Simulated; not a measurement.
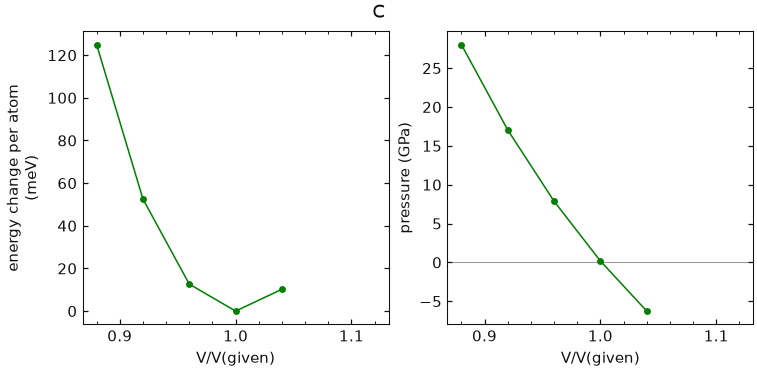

The plot gives the computed energy change per atom and pressure against V/V(given) for C, space group P6/mmm (No. 191).

Cell as given: a = 5.922 Å, b = 5.922 Å, c = 1.283 Å, α = 90.00°, β = 90.00°, γ = 120.00°; 3 atoms.

Calculation: plane-wave DFT, scalar-relativistic PAW made under PBE with cores redone for the functional, no dispersion; the given relaxed cell is scaled uniformly, energy at zero smearing counts from the unscaled cell, pressure at the given Fermi-Dirac smearing is positive in compression. Level: PBEsol, no spin polarisation.

- wave cutoff: 420 eV
- smearing width: 0.1 eV
- k mesh: 7×7×27

V(given) is 12.98 Å³/atom.

The points at V/V(given) 1.08 and 1.12 are left out of the plot. What values does the calculation give there?

```tsv
V/V(given)	energy change per atom (meV)	pressure (GPa)
1.08	40	-11.69
1.12	85	-16.24
```

Run times: 7 timed runs behind this (PBEsol equation of state; inputs of 3 atoms) took 1.1 to 1.7 s of wall time each (median 1.6 s), on 2 threads of Arm Neoverse V2. The hosts were shared, and the program was a development build.
